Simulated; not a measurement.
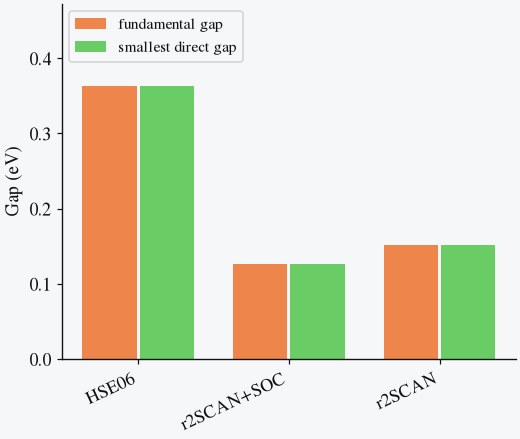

Gaps of GeSe, space group I4/mmm (No. 139), 2 atoms in the cell, rocksalt type, epitaxial (xy) strain +4.0%, at several levels of theory on one cell (plane waves and PAW; edges over the mesh and the special points).

How does the gap depend on the level, and does its kind change?

Answer. In rising order: r2SCAN+SOC 0.13 eV, r2SCAN 0.15 eV and HSE06 0.36 eV. It is direct at every level.

Timing: 3 timed runs behind this needed 3.2 to 88 s of wall time each, on 2 threads of AMD EPYC 7R13 (Zen 3), plus one NVIDIA H100 GPU for 2 of the runs. Shared hosts; development build.
